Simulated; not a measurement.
## Run report: Mg₂Sn, single-point calculation

Mg₂Sn (Fm-3m, 3 atoms in the cell), computed with DFT, LDA, plane waves, PAW, no spin polarisation.

The structure was built on a prototype by a generator. Some settings of this run were made unusual or wrong on purpose. The geometry comes from this level: r2SCAN.

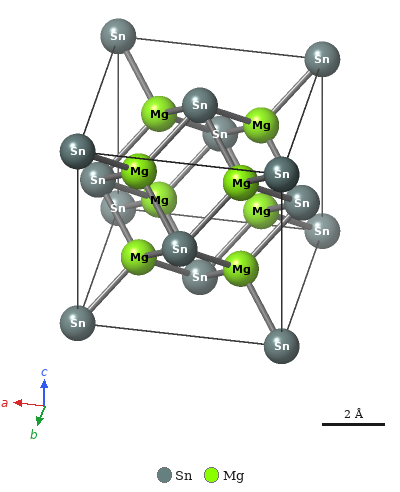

Figure 1. The input geometry (ball-and-stick view of the cell 4 times as large as that of the calculation, set on its symmetry axes, seen at an oblique angle). An atom can appear more than once, as a periodic image.

The input:
```yaml
crystal:
  lattice:
    - [0.0, 3.3799352826, 3.3799352826]
    - [3.3799352826, 0.0, 3.3799352826]
    - [3.3799352826, 3.3799352826, 0.0]
  atoms:
    - { symbol: Sn, position: [0.0, 0.0, 0.0] }
    - { symbol: Mg, position: [0.25, 0.25, 0.25] }
    - { symbol: Mg, position: [0.75, 0.75, 0.75] }
kpoints:
  mp_grid: { grid: [1, 1, 1] }
hamiltonian:
  xc: lda
scf:
  occupations: { method: fermi_dirac, width: 0.02 }
output:
  optics:
    e_range: [0, 20]
    de: 0.1
    sigma: 0.25
    scissors: 0
    scheme: fermi_dirac
    drude_damping: 0.05
    bands: scf
```

Run on 4 threads of Arm Neoverse V2, 24 GiB of memory available, shared host.

Command:
```bash
dft run input.yaml --threads 4 --pin off --max-ram 3686MiB --backend cpu --events-out ev --progress --plain --runs-dir out
```

Output:
```
Engine: dft, aarch64-unknown-linux-gnu
Pseudopotentials: kind: paw
Pseudopotential: Sn, paw, valence charge 14, recommended cutoff 420 eV (normal), Sn.paw
Pseudopotential: Mg, paw, valence charge 10, recommended cutoff 420 eV (normal), Mg.paw
Functional definition: SPW92
  exchange = slater_x
  correlation = pw_c
Crystal: 3 atoms, lattice volume = 77.225 Å³
Basis set: ecut = 420 eV, 1459 PW (Γ)
Bands: 21, of which v1, the nominal top of the filled ones, is band 17 counted from 1 (16 counted from 0)
Symmetry: 48 space group operations
Space group: Fm-3m (ITA 225), of the structure as read, at distance tolerance 4.3e-5 Å
k-points: 1
Non-local potential: Sn, projectors of the file, l = 0: 2, l = 1: 2, l = 2: 2, l = 3: 2
Non-local potential: Mg, projectors of the file, l = 0: 3, l = 1: 2, l = 2: 1
PAW form: soft (Blöchl's): semilocal exchange-correlation on the pseudo side does not see the compensation charge
PAW frozen core: Sn, regenerated for the run's functional, and the local potential with it (the file was generated under x = pbe(κ = 0.804, μ = 0.2195149727645171), c = pbe(β = 0.06672455060314922))
PAW frozen core: Mg, regenerated for the run's functional, and the local potential with it (the file was generated under x = pbe(κ = 0.804, μ = 0.2195149727645171), c = pbe(β = 0.06672455060314922))
PAW one-centre angular grid: Sn, 590 points (default); XC on 64 Gauss nodes
PAW one-centre angular grid: Mg, 110 points (default); XC on 64 Gauss nodes
Initial density: superposition of atomic densities (neutral atoms: chi_scale 0, normalization atom), corrected by the library's trained network
Initial wavefunctions: pseudopotential atomic-orbital guess
Functional: x = slater, c = lda
SCF iter   1: F=—  HF=-9670.756570 eV  |F-HF|=—  |Δ(HF+E_count)|=         —  Δρ=4.08e-2  dr2=2.91e0  ethr=1.77e-3  ⟨swp⟩=6.0  Hψ=92  notcnv=0
preconditioner: auto → none  [insulator: Δε(μ)=1.276 eV  Ē_g=4.217 eV  σ=0.020 eV  W_gap=1.00  n_scr=14 (ndim 8)  ℏωp=12.0 eV  f_vac=0.042  D(μ)=0.00/eV (n_scr^D=0)  ε∞_Penn≈9.0]
SCF iter   2: F=—  HF=-9669.799954 eV  |F-HF|=—  |Δ(HF+E_count)|=   9.57e-1  Δρ=1.49e-2  dr2=1.65e-1  ethr=1.77e-3  ⟨swp⟩=4.0  Hψ=60  notcnv=0
SCF iter   3: F=—  HF=-9669.777515 eV  |F-HF|=—  |Δ(HF+E_count)|=   2.24e-2  Δρ=7.55e-3  dr2=3.44e-2  ethr=4.85e-4  ⟨swp⟩=2.0  Hψ=34  notcnv=0
SCF iter   4: F=—  HF=-9669.783120 eV  |F-HF|=—  |Δ(HF+E_count)|=   5.60e-3  Δρ=1.65e-3  dr2=1.18e-3  ethr=1.01e-4  ⟨swp⟩=2.0  Hψ=28  notcnv=0
SCF iter   5: F=—  HF=-9669.783750 eV  |F-HF|=—  |Δ(HF+E_count)|=   6.30e-4  Δρ=1.13e-4  dr2=8.60e-6  ethr=3.47e-6  ⟨swp⟩=2.0  Hψ=29  notcnv=0
SCF iter   6: F=—  HF=-9669.783761 eV  |F-HF|=—  |Δ(HF+E_count)|=   1.15e-5  Δρ=2.70e-5  dr2=3.62e-7  ethr=2.53e-8  ⟨swp⟩=2.0  Hψ=36  notcnv=0
SCF iter   7: F=—  HF=-9669.783753 eV  |F-HF|=—  |Δ(HF+E_count)|=   7.83e-6  Δρ=2.93e-6  dr2=5.90e-9  ethr=1.06e-9  ⟨swp⟩=3.0  Hψ=37  notcnv=0
SCF iter   8: F=—  HF=-9669.783753 eV  |F-HF|=—  |Δ(HF+E_count)|=   2.12e-9  Δρ=3.56e-7  dr2=4.97e-11  ethr=1.73e-11  ⟨swp⟩=2.0  Hψ=38  notcnv=0
SCF iter   9: F=-9669.783753 eV  HF=-9669.783753 eV  |F-HF|=3.64e-12  |Δ(HF+E_count)|=  3.27e-11  Δρ=2.07e-8  dr2=4.31e-13  ethr=1.00e-12  ⟨swp⟩=3.0  Hψ=51  notcnv=0
SCF 1 converged in 9 iterations: F = -9669.783753 eV  dr2 = 4.31e-13
  greatest PAW one-centre occupation: 1.000 electrons in one spin orbital (limit 2), on the Mg atom at site 2 (counted from 0), in its partial waves of l = 0
Optics k sum: 0 of 1 k-points
Optics k sum: 0 of 1 k-points
Optics k sum: 1 of 1 k-points
Optics k sum: 0 of 1 k-points
Optics k sum: 1 of 1 k-points
Optics k sum: 0 of 1 k-points
Optics k sum: 1 of 1 k-points
Optics k sum: 0 of 1 k-points
Optics k sum: 1 of 1 k-points
Optics k sum: 0 of 1 k-points
Optics k sum: 1 of 1 k-points
Optics k sum: 0 of 1 k-points
Optics k sum: 1 of 1 k-points
SCF converged after 9 iterations
Free energy (F): -9669.783753 eV
Harris-Foulkes:  -9669.783753 eV  (|F-HF|=3.64e-12)
Internal energy: -9669.783753 eV  (E = F + TS)
E sigma→0 (E₀):  -9669.783753 eV
Fermi energy:    8.258347 eV
--- Per-component energies (eV) ---
  E_band       = -816.903238
  E_kinetic    = 359.815197
  E_local      = -4398.266277  (includes V_loc(G=0)·N_el)
  E_nonlocal   = 165.312375
  E_hartree    = 1834.504087
  E_xc         = -434.057379
  E_vxc        = -171.387528  (∫ρ·V_xc dr)
  E_paw        = -4553.604282  (= ΣΔE_a)
  E_vpaw       = -441.385197  (= ΣTr[D̂ρ^β])
  E_aug_tail   = -0.000004  (compensation charges beyond the density's cutoff)
  E_ewald      = -2644.213330
  E_core_change = 0.725857  (= ΣΔE_core)
  E_smearing   = -0.000000  (= −TS)
  E_closure    = 0.000000  (closes the sum)
  Σ components = -9669.783753   (vs F -9669.783753, Δ=0.00e0)
--- Band table (eV) ---
  k-point 0: bands = ["-70.7582", "-70.7571", "-38.1922", "-38.1922", "-38.1922", "-38.1860", "-38.1860", "-38.1860", "-11.8591", "-11.8591", "-11.8591", "-11.8021", "-11.8021", "-1.6052", "7.6616", "7.6616", "7.6616", "8.8332", "9.0360", "9.0360", "9.0360"]
```

File optics_head.txt:
```
# E[eV]	eps2_interband_xx	eps2_interband_yy	eps2_interband_zz	eps2_interband_xy	eps2_interband_xz	eps2_interband_yz	eps1_interband_xx	eps1_interband_yy	eps1_interband_zz	eps1_interband_xy	eps1_interband_xz	eps1_interband_yz	eps2_xx	eps2_yy	eps2_zz	eps2_xy	eps2_xz	eps2_yz	eps1_xx	eps1_yy	eps1_zz	eps1
# format = dft-optics/6
# intraband_term = drude
# n_periodic_directions = 3
# eps1_interband_at_0(xx yy zz xy xz yz) = 47.959577 47.959577 47.959577 -0.000000 0.000000 0.000000
# k_sum = mesh_cells
# eps2_relative_error = 0.0865
# drude_weight_relative_error = 0.1389
# eps1_interband_at_0_relative_error = 0.1972
# f_sum_interband_n_eff(xx yy zz) = 7.383410 7.383410 7.383410
# f_sum_interband_n_eff_momentum_only(xx yy zz) = 6.058091 6.058091 6.058091
# fermi_ev = 7.153191
# fermi_mp_grid = 1 1 1
# fermi_mp_shift = 0 0 0
# occupation_method = fermi_dirac
# smearing_width_ev = 2e-2
# drude_damping_ev = 5e-2
# drude_plasma_energy_squared_ev2(xx yy zz xy xz yz) = 17.391629 17.391629 17.391629 -0.000000 0.000000 0.000000
# drude_plasma_energy_ev(xx yy zz) = 4.170327 4.170327 4.170327
# f_sum_intraband_n_eff(xx yy zz) = 0.974049 0.974049 0.974049
# unresolved_interband_energy_squared_ev2(xx yy zz xy xz yz) = 0.000000 0.000000 0.000000 0.000000 0.000000 0.000000
# f_sum_unresolved_interband_n_eff(xx yy zz) = 0.000000 0.000000 0.000000
# f_sum_n_eff(xx yy zz) = 8.357459 8.357459 8.357459 of n_electrons = 34.000000
# loss_f_sum_n_eff(xx yy zz) = 8.175960 8.175960 8.175960
# perfect_screening_sum(xx yy zz) = 1.000000 1.000000 1.000000
# perfect_screening_sum_on_rows(xx yy zz) = 0.933411 0.933411 0.933411
# perfect_screening_limit(xx yy zz) = 1.000000 1.000000 1.000000
# the maxima of the summed bands' own loss function (the loss_summed_bands columns) are measured between the rows too: peak_sampling_summed_bands says what part of their heights the rows count for, and missed_extrema_summed_bands lists those of which they count for under four fifths, the half width
# peak_sampling_summed_bands_xx(least_part_sampled least_sampled_at_ev n_extrema n_missed) = 5.773252e-1 12.04374972989777 2 1
# missed_extrema_summed_bands_xx_0(kind at_ev height curvature_half_width_ev lorentzian_area_ev part_sampled) = finite 12.04374972989777 1.076294e2 5.113078e-2 1.728874e1 5.773252e-1
# peak_sampling_summed_bands_yy(least_part_sampled least_sampled_at_ev n_extrema n_missed) = 5.773252e-1 12.043749729897804 2 1
# missed_extrema_summed_bands_yy_0(kind at_ev height curvature_half_width_ev lorentzian_area_ev part_sampled) = finite 12.043749729897804 1.076294e2 5.113078e-2 1.728874e1 5.773252e-1
# peak_sampling_summed_bands_zz(least_part_sampled least_sampled_at_ev n_extrema n_missed) = 5.773252e-1 12.0437497298978 2 1
# missed_extrema_summed_bands_zz_0(kind at_ev height curvature_half_width_ev lorentzian_area_ev part_sampled) = finite 12.0437497298978 1.076294e2 5.113078e-2 1.728874e1 5.773252e-1
# n_bands = 21
# the loss_summed_bands columns' heights are not shown to be converged in n_bands (the SCF's count)
# valid_up_to_ev = 0.000000
# loss_band_truncation_warned_of = loss_summed_bands_xx loss_summed_bands_yy loss_summed_bands_zz
# evaluated_top_ev = 90.600000
# all_electron_strengths = true
```

Outcome:

- outcome: converged
- space group (tolerance 0.01 Å): Fm-3m (225)
- electrons treated: 34
- free energy: −9669.7838 eV
- Fermi energy: 8.258 eV
- gap on the k-point mesh: 1.17 eV
- wall time: 2.8 s (CPU time 6.4 s)
- peak memory: 0.41 GiB

What went wrong:

Some settings of this run were drawn to be unusual or wrong. It converged; results that depend on the unusual settings are not reference values. Warnings of the run: the optical spectrum is taken on partly filled bands. So coarse a mesh can miss the band edges, so the true gap of this method can be much smaller, or zero.
